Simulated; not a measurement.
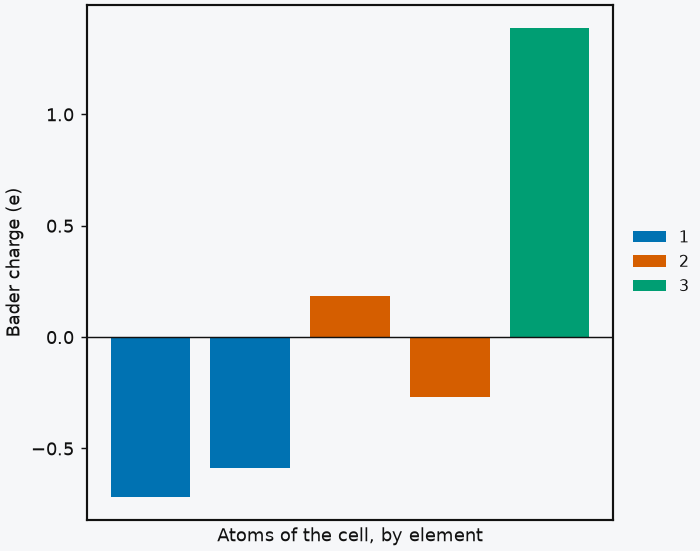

Bader charges of the atoms (positive: electrons lost).

Structure: PrSi2Ni2, space group P1, 5 atoms in the cell, a distorted cell.

Computed with an electronic-structure code: DFT with PBE, PAW plane waves, no spin polarisation, 5×5×4 k mesh.

Q: Which number is which element?

A: 1 is Ni; 2 is Si; 3 is Pr. The Bader charges are Pr +1.39 e, Si from −0.27 to +0.18 e and Ni from −0.72 to −0.59 e.

The open f shell carries no moment in this run, so this isn't likely the ground state. This magnetic state lies 77 meV an atom above the lowest one found. The atoms aren't at rest in this cell (largest force 3.3 eV/Å), so the relaxed material can differ. The cell is at 7 GPa in this functional. Spin-orbit coupling is left out, which matters for Pr.

Run time: the run behind this (5 atoms in its input) needed 74 s (wall time) on one thread (processor not recorded). The program was a development build.
